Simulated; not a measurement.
## B: band-structure calculation

System: B (Pm-3m, 1 atom in the cell).
Method: DFT, PBEsol, PAW with the program's default frozen-core files, scalar-relativistic, no spin polarisation.

Its volume is 0.78 times that of the source entry. It belongs to a series of runs on one base structure; here: volume scaled by 0.78, PAW files. Figures and captions count atoms from 1; the log counts them from 0 in places.

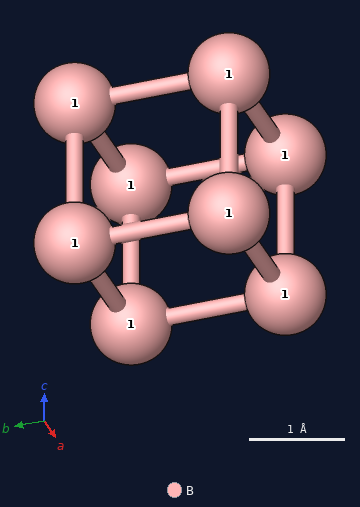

**Figure 1.** The structure (ball-and-stick view of the cell of the calculation, seen at an oblique angle; atoms are numbered from 1 in the order of the input). An atom can appear more than once, as a periodic image. Near neighbours in the periodic cell (some may lie outside the picture): B has 6 B at 1.73 Å.

### Key numbers

```json
{"quantity": "outcome", "value": "converged"}
{"quantity": "space group (tolerance 0.01 Å)", "value": "Pm-3m (221)"}
{"quantity": "electrons treated", "value": "3"}
{"quantity": "free energy", "value": "−151.2611 eV"}
{"quantity": "Fermi energy", "value": "14.219 eV"}
{"quantity": "pressure", "value": "93.06 GPa"}
{"quantity": "electronic character", "value": "metal"}
{"quantity": "largest force (length of the vector)", "value": "under 0.001 eV/Å"}
{"quantity": "hardware", "value": "1 thread of Arm Neoverse V1, 112 GiB of memory available, shared host"}
{"quantity": "wall time", "value": "1.8 s"}
{"quantity": "peak memory", "value": "0.25 GiB"}
```

### Notes

The cell is under a pressure of 93 GPa at this level, so it is not at its equilibrium volume.

### Input file
```yaml
crystal:
  lattice:
    - [1.7287861758, 0.0, 0.0]
    - [0.0, 1.7287861758, 0.0]
    - [0.0, 0.0, 1.7287861758]
  atoms:
    - { symbol: B, position: [0.0, 0.0, 0.0] }
kpoints:
  mp_grid: { grid: [20, 20, 20] }
  band_path:
    path:
      - [0.0, 0.0, 0.0]
      - [0.0, 0.5, 0.0]
      - [0.5, 0.5, 0.0]
      - [0.0, 0.0, 0.0]
      - [0.5, 0.5, 0.5]
      - [0.0, 0.5, 0.0]
      - [0.5, 0.5, 0.5]
      - [0.5, 0.5, 0.0]
    npoints: 8
scf:
  occupations: { method: fermi_dirac, width: 0.05 }
hamiltonian:
  xc: pbesol
  pseudopotentials: { kind: paw }
output:
  forces: true
  stress: true
  eigenvalues: true
  populations: true
  dos: { projected: true, de: 0.2, e_range: [-14, 8] }
```

Run as:
```bash
dft run input.yaml --threads 1 --pin off --max-ram 2048MiB --backend cpu --events-out ev --progress --plain --runs-dir out
```

### Log
```
Engine: dft, aarch64-unknown-linux-gnu
Pseudopotentials: kind: paw
Pseudopotential: B, paw, valence charge 3, recommended cutoff 420 eV (normal), B.paw
Functional definition: PBEsol
  exchange = pbesol_x
  correlation = pbesol_c
Crystal: 1 atoms, lattice volume = 5.167 Å³
Basis set: ecut = 420 eV, 93 PW (Γ), exchange–correlation on 24×24×24 points (8 copies of the dense FFT grid, shifted against one another)
Bands: 6, of which v1, the nominal top of the filled ones, is band 2 counted from 1 (1 counted from 0)
Symmetry: 48 space group operations
Space group: Pm-3m (ITA 221), of the structure as read, at distance tolerance 1.7e-5 Å
k-points: 286 of 8000
Non-local potential: B, projectors of the file, l = 0: 2, l = 1: 2, l = 2: 1
PAW form: soft (Blöchl's): semilocal exchange-correlation on the pseudo side does not see the compensation charge
PAW frozen core: B, regenerated for the run's functional, and the local potential with it (the file was generated under x = pbe(κ = 0.804, μ = 0.2195149727645171), c = pbe(β = 0.06672455060314922))
PAW one-centre angular grid: B, 110 points (default); XC on 64 Gauss nodes
Initial density: superposition of atomic densities (neutral atoms: chi_scale 0, normalization atom), corrected by the library's trained network
Initial wavefunctions: pseudopotential atomic-orbital guess
Functional: x = pbesol(κ = 0.804, μ = 0.12345679012345678), c = pbesol(β = 0.046)
SCF iter   1: F=—  HF=-151.261109 eV  |F-HF|=—  |Δ(HF+E_count)|=         —  Δρ=5.86e-3  dr2=5.24e-4  ethr=1.77e-3  ⟨swp⟩=4.5  Hψ=12874  notcnv=0
preconditioner: auto → none  [metal: Δε(μ)=0.051 eV  Ē_g=27.565 eV  σ=0.050 eV  W_gap=0.25  n_scr=0 (ndim 8)  ℏωp=28.3 eV  f_vac=0.000  D(μ)=0.32/eV (n_scr^D=0)]
SCF iter   2: F=—  HF=-151.261091 eV  |F-HF|=—  |Δ(HF+E_count)|=   1.73e-5  Δρ=2.97e-3  dr2=1.34e-4  ethr=1.75e-5  ⟨swp⟩=1.0  Hψ=4004  notcnv=0
SCF iter   3: F=—  HF=-151.261105 eV  |F-HF|=—  |Δ(HF+E_count)|=   1.40e-5  Δρ=1.57e-4  dr2=8.51e-7  ethr=4.46e-6  ⟨swp⟩=1.0  Hψ=1751  notcnv=0
SCF iter   4: F=—  HF=-151.261112 eV  |F-HF|=—  |Δ(HF+E_count)|=   6.99e-6  Δρ=1.37e-5  dr2=1.90e-9  ethr=2.84e-8  ⟨swp⟩=2.0  Hψ=2071  notcnv=0
iter 5 did not close the SCF: its close was put off for the readings that it lacked (scf_convergence_deferred on its scf_iter line)
SCF iter   5: F=-151.261112 eV  HF=-151.261112 eV  |F-HF|=5.57e-12  |Δ(HF+E_count)|=   1.33e-9  Δρ=1.25e-6  dr2=4.10e-11  ethr=6.33e-11  ⟨swp⟩=1.3  Hψ=1846  notcnv=0
SCF iter   6: F=-151.261112 eV  HF=-151.261112 eV  |F-HF|=8.53e-14  |Δ(HF+E_count)|=  2.16e-12  Δρ=2.90e-8  dr2=1.10e-14  ethr=1.37e-12  ⟨swp⟩=1.7  Hψ=5628  notcnv=0
SCF 1 converged in 6 iterations: F = -151.261112 eV  dr2 = 1.10e-14
  greatest PAW one-centre occupation: 0.594 electrons in one spin orbital (limit 2), on the B atom at site 0 (counted from 0), in its partial waves of l = 0
NSCF: frozen V_eff on 57 k-points
SCF converged after 6 iterations
Free energy (F): -151.261112 eV
Harris-Foulkes:  -151.261112 eV  (|F-HF|=8.53e-14)
Internal energy: -151.258592 eV  (E = F + TS)
E sigma→0 (E₀):  -151.259852 eV
Entropy (-TS):   -0.002520 eV (-2.520 meV/atom)
Fermi energy:    14.219438 eV
--- Per-component energies (eV) ---
  E_band       = 21.894005
  E_kinetic    = 53.634391
  E_local      = -2.814669  (includes V_loc(G=0)·N_el)
  E_nonlocal   = 13.051444
  E_hartree    = 0.676565
  E_xc         = -33.801512
  E_vxc        = -40.436800  (∫ρ·V_xc dr)
  E_paw        = -75.671868  (= ΣΔE_a)
  E_vpaw       = -2.893489  (= ΣTr[D̂ρ^β])
  E_aug_tail   = -0.000003  (compensation charges beyond the density's cutoff)
  E_ewald      = -106.347652
  E_core_change = 0.014711  (= ΣΔE_core)
  E_smearing   = -0.002520  (= −TS)
  E_closure    = -0.000000  (closes the sum)
  Σ components = -151.261112   (vs F -151.261112, Δ=0.00e0)
--- Forces (eV/Å), atoms counted from 1 ---
  atom   1  B      0.00000000     0.00000000    -0.00000000
  max |Σ_I F_I| component: 3.08e-33 eV/Å
--- Stress (GPa, compression-positive) ---
       93.058201       0.000000       0.000000
        0.000000      93.058201       0.000000
        0.000000       0.000000      93.058201
  P = ⅓ Tr σ = 93.0582 GPa (930.582 kbar)
--- Band table (eV; the first three rows and the last of 286) ---
  k-point 0: bands = ["-4.1744", "30.9899", "30.9899", "30.9899", "41.8385", "41.8385"]
  k-point 1: bands = ["-4.0776", "29.7881", "31.0808", "31.0808", "41.9570", "43.1816"]
  k-point 2: bands = ["-3.7876", "27.1763", "31.3508", "31.3508", "42.3122", "46.1786"]
  k-point 285: bands = ["18.5125", "18.5125", "18.5125", "32.6994", "32.6994", "32.6994"]
--- Löwdin populations: 1 site ---
  site symbol       q [e]
     0      B      2.9898
  spilling = 0.003383 (of n_electrons = 3.000000)
```

### File bands.tsv
```
# k_distance	band_0	band_1	band_2	band_3	band_4	band_5
# fermi_ev = 14.219438
# lock_threshold_ev = 1e-6
# [0, 0, 0] at k_distance = 0.000000
# [0, 0.5, 0] at k_distance = 1.817225
# [0.5, 0.5, 0] at k_distance = 3.634449
# [0, 0, 0] at k_distance = 6.204393
# [0.5, 0.5, 0.5] at k_distance = 9.351918
# [0, 0.5, 0] at k_distance = 11.921861
# [0.5, 0.5, 0.5] at k_distance = 14.491805
# [0.5, 0.5, 0] at k_distance = 16.309030
# levels_relative_to = fermi_ev
# free_energy_ev = -151.261112
# largest_residual_norms_ev = 4.867e-4 5.262e-4 3.628e-4 6.024e-4 5.463e-4 1.320e-3
0.000000	-18.393883	16.770445	16.770445	16.770445	27.619083	27.619083
0.227153	-18.242660	14.991817	16.912295	16.912295	27.804124	29.615954
0.454306	-17.789800	11.473869	17.330697	17.330697	28.357880	33.673613
0.681459	-17.038251	7.688574	18.001347	18.001347	29.272132	37.207176
0.908612	-15.993595	4.030610	18.877342	18.877342	30.532679	37.352034
1.135765	-14.669886	0.627866	19.874656	19.874656	32.104241	36.629903
1.362918	-13.103580	-2.438464	20.852716	20.852716	33.896924	35.954310
1.590071	-11.436409	-5.010349	21.601560	21.601560	35.501548	35.636297
1.817225	-10.443017	-6.306425	21.888293	21.888293	35.343530	36.495992
2.044378	-10.264710	-6.209767	20.882786	22.012840	33.146094	37.764886
2.271531	-9.734931	-5.923692	18.578216	22.377502	28.656774	40.809464
2.498684	-8.863913	-5.460315	15.895343	22.955719	23.910107	41.594399
2.725837	-7.675760	-4.843746	13.278005	19.418177	23.696876	42.702765
2.952990	-6.222174	-4.120351	10.932701	15.352057	24.517921	44.096805
3.180143	-4.624248	-3.379090	9.010272	11.872302	25.294586	45.633282
3.407296	-3.182046	-2.777751	7.694980	9.296575	25.866507	47.006990
3.634449	-2.535886	-2.535886	7.215354	8.273214	26.080041	47.615168
3.955692	-4.382854	-2.161423	7.621326	10.571026	25.648506	46.508877
4.276935	-7.691109	-1.041104	8.224455	15.818395	24.446239	44.348761
4.598178	-10.867459	0.817493	9.166478	22.153677	22.742101	42.020596
4.919421	-13.556498	3.395138	10.474842	20.892676	28.823998	39.329887
5.240664	-15.669870	6.649106	12.130800	19.205266	34.301041	36.440458
5.561907	-17.183331	10.470662	14.041523	17.885806	31.981717	36.481127
5.883150	-18.091262	14.471479	15.885144	17.053845	28.941098	30.574572
6.204393	-18.393883	16.770445	16.770445	16.770445	27.619083	27.619083
6.597833	-17.939696	14.622230	14.622230	16.877849	30.747188	30.747188
6.991274	-16.574368	11.097650	11.097650	17.184229	37.033402	37.033402
7.384715	-14.292092	8.073064	8.073064	17.620974	33.828422	41.019911
7.778155	-11.101201	5.902925	5.902925	17.995735	29.963480	34.703994
8.171596	-7.060149	4.627917	4.627917	17.981954	27.237316	28.281471
8.565037	-2.391347	4.146650	4.146650	17.529438	23.151446	23.151446
8.958477	2.129606	4.185837	4.185837	17.510278	19.720183	19.720183
9.351918	4.293030	4.293030	4.293030	18.479974	18.479974	18.479974
9.673161	3.259865	3.324749	4.657058	17.391357	18.869886	20.077956
9.994404	0.866319	1.096042	5.744657	17.099530	20.038896	23.066832
10.315647	-2.120051	-1.135334	7.542575	18.287463	21.987815	23.730964
10.636890	-4.946257	-3.036243	10.020398	20.590380	23.341600	24.715252
10.958133	-7.295191	-4.500615	13.110660	22.807850	23.787499	28.217767
11.279376	-9.029431	-5.517897	16.650658	22.328573	27.743233	32.490310
11.600619	-10.087477	-6.111772	20.127486	22.003251	32.212077	37.497047
11.921861	-10.443017	-6.306425	21.888293	21.888293	35.343530	36.495992
12.243104	-10.087477	-6.111772	20.127486	22.003251	32.212077	37.497047
12.564347	-9.029431	-5.517897	16.650658	22.328573	27.743233	32.490310
12.885590	-7.295191	-4.500615	13.110660	22.807850	23.787499	28.217767
13.206833	-4.946257	-3.036243	10.020398	20.590380	23.341600	24.715252
13.528076	-2.120051	-1.135334	7.542575	18.287463	21.987815	23.730964
13.849319	0.866319	1.096042	5.744657	17.099530	20.038896	23.066832
14.170562	3.259865	3.324749	4.657058	17.391357	18.869886	20.077956
14.491805	4.293030	4.293030	4.293030	18.479974	18.479974	18.479974
14.718958	3.820968	3.820968	4.394355	17.173132	19.332370	19.332370
14.946111	2.678482	2.678482	4.686159	15.021494	21.613983	21.613983
15.173264	1.315862	1.315862	5.134285	13.015763	24.872578	24.872578
15.400417	0.020514	0.020514	5.681368	11.326482	25.867130	28.816745
15.627570	-1.065820	-1.065820	6.250298	9.996332	25.928923	33.294170
15.854723	-1.873899	-1.873899	6.749344	9.040434	25.998911	38.210141
16.081877	-2.369352	-2.369352	7.092627	8.465118	26.056789	43.446635
16.309030	-2.535886	-2.535886	7.215354	8.273214	26.080041	47.615168
```

### File dos.tsv
```
# E-E_F[eV]	g_bin_mean(E)[states/eV]	N(E)
# format = dft-dos/2
# fermi_ev = 14.219438
# fermi_mp_grid = 20 20 20
# fermi_mp_shift = 0 0 0
# tetrahedron_fermi_ev = 14.230758
# g_bin_mean(E): the states in a bin one row spacing wide, centred on E, divided by that spacing. States that the method places at a single energy (under output.dos.method: tetrahedron, those of a tetrahedron whose four corners have one energy) are counted whole in the row whose bin holds that energy (on the edge of two bins, in the lower row). The sum of g_bin_mean over a run of rows, times the row spacing, is the number of states from half a spacing under the first of them to half a spacing over the last (a plain sum, not the trapezoid rule).
-14.000000	1.104401e-1	3.170242e-1
-13.800000	1.134916e-1	3.394150e-1
-13.600000	1.161967e-1	3.624004e-1
-13.400000	1.186641e-1	3.858859e-1
-13.200000	1.212135e-1	4.098681e-1
-13.000000	1.239013e-1	4.343786e-1
-12.800000	1.266190e-1	4.594295e-1
-12.600000	1.294090e-1	4.850306e-1
-12.400000	1.322632e-1	5.111951e-1
-12.200000	1.352534e-1	5.379448e-1
-12.000000	1.383062e-1	5.652985e-1
-11.800000	1.414021e-1	5.932690e-1
-11.600000	1.445205e-1	6.218607e-1
-11.400000	1.476503e-1	6.510779e-1
-11.200000	1.507991e-1	6.809211e-1
-11.000000	1.568294e-1	7.115279e-1
-10.800000	1.657187e-1	7.437935e-1
-10.600000	1.748289e-1	7.778570e-1
-10.400000	1.817994e-1	8.136716e-1
-10.200000	1.799870e-1	8.499601e-1
-10.000000	1.769072e-1	8.857148e-1
-9.800000	1.735925e-1	9.207185e-1
-9.600000	1.708526e-1	9.551706e-1
-9.400000	1.676321e-1	9.890406e-1
-9.200000	1.644646e-1	1.022227e0
-9.000000	1.616805e-1	1.054840e0
-8.800000	1.589298e-1	1.086904e0
-8.600000	1.559025e-1	1.118394e0
-8.400000	1.528946e-1	1.149265e0
-8.200000	1.501803e-1	1.179570e0
-8.000000	1.474984e-1	1.209339e0
-7.800000	1.447266e-1	1.238564e0
-7.600000	1.419193e-1	1.267226e0
-7.400000	1.391976e-1	1.295337e0
-7.200000	1.365752e-1	1.322912e0
-7.000000	1.339951e-1	1.349968e0
-6.800000	1.314096e-1	1.376509e0
-6.600000	1.287895e-1	1.402530e0
-6.400000	1.261167e-1	1.428022e0
-6.200000	1.309101e-1	1.453301e0
-6.000000	1.454495e-1	1.480937e0
-5.800000	1.596525e-1	1.511437e0
-5.600000	1.737333e-1	1.544802e0
-5.400000	1.864115e-1	1.580913e0
-5.200000	1.928473e-1	1.618961e0
-5.000000	1.980620e-1	1.658029e0
-4.800000	2.039302e-1	1.698228e0
-4.600000	2.098055e-1	1.739599e0
-4.400000	2.156609e-1	1.782145e0
-4.200000	2.219829e-1	1.825894e0
-4.000000	2.285913e-1	1.870947e0
-3.800000	2.357159e-1	1.917356e0
-3.600000	2.435710e-1	1.965267e0
-3.400000	2.516149e-1	2.014794e0
-3.200000	2.598698e-1	2.065924e0
-3.000000	2.708171e-1	2.118839e0
-2.800000	2.873967e-1	2.174666e0
-2.600000	3.176686e-1	2.234591e0
-2.400000	3.326898e-1	2.300477e0
-2.200000	3.318321e-1	2.367919e0
-2.000000	3.167164e-1	2.432075e0
-1.800000	3.083765e-1	2.494540e0
-1.600000	3.014504e-1	2.555543e0
-1.400000	2.997442e-1	2.615514e0
-1.200000	2.906113e-1	2.674700e0
-1.000000	2.829666e-1	2.732112e0
-0.800000	2.752444e-1	2.787885e0
-0.600000	2.677207e-1	2.842186e0
-0.400000	2.604743e-1	2.894990e0
-0.200000	2.552187e-1	2.946497e0
0.000000	2.513198e-1	2.997151e0
0.200000	2.431921e-1	3.046696e0
0.400000	2.361254e-1	3.094599e0
0.600000	2.299063e-1	3.141183e0
0.800000	2.235223e-1	3.186544e0
1.000000	2.165864e-1	3.230560e0
1.200000	2.095274e-1	3.273172e0
1.400000	2.029019e-1	3.314395e0
1.600000	1.969575e-1	3.354366e0
1.800000	1.917293e-1	3.393219e0
2.000000	1.845597e-1	3.430911e0
2.200000	1.770719e-1	3.467071e0
2.400000	1.696820e-1	3.501754e0
2.600000	1.618255e-1	3.534912e0
2.800000	1.539079e-1	3.566475e0
3.000000	1.483221e-1	3.596779e0
3.200000	1.390892e-1	3.625748e0
3.400000	1.230945e-1	3.651875e0
3.600000	1.101214e-1	3.675055e0
3.800000	1.035470e-1	3.696212e0
4.000000	8.949231e-2	3.715945e0
4.200000	7.643543e-2	3.732216e0
4.400000	9.315602e-2	3.748497e0
4.600000	1.054478e-1	3.768524e0
4.800000	1.192632e-1	3.791239e0
5.000000	1.261875e-1	3.815545e0
5.200000	1.361920e-1	3.842067e0
5.400000	1.374195e-1	3.869395e0
5.600000	1.427132e-1	3.897377e0
5.800000	1.487146e-1	3.926490e0
6.000000	1.546926e-1	3.956846e0
6.200000	1.604052e-1	3.988314e0
6.400000	1.704995e-1	4.021271e0
6.600000	1.825796e-1	4.056610e0
6.800000	1.940540e-1	4.094278e0
7.000000	2.066172e-1	4.134244e0
7.200000	2.268730e-1	4.177264e0
7.400000	2.529717e-1	4.225270e0
7.600000	2.541155e-1	4.276617e0
7.800000	2.654626e-1	4.328216e0
8.000000	2.733178e-1	4.382905e0
```

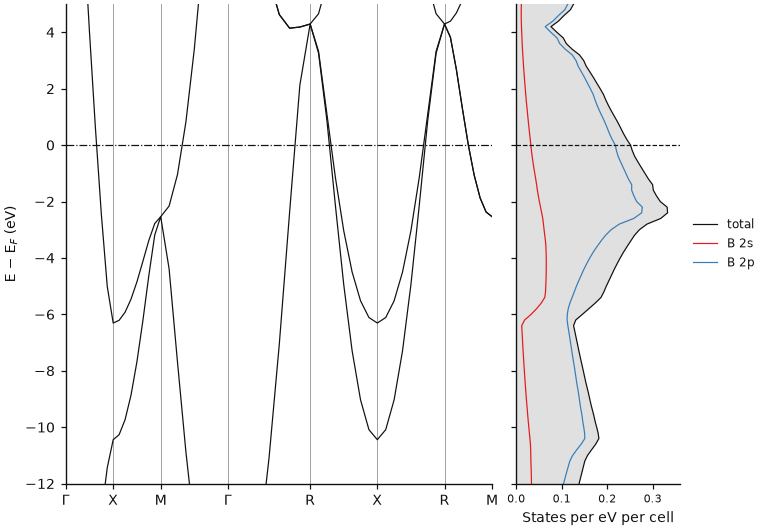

**Figure 2.** Band structure along Γ–X–M–Γ–R–X–R–M and density of states (projected on Löwdin-orthogonalised atomic shells), with energies from the Fermi level. Bands cross the Fermi level: a metal at this level of theory.
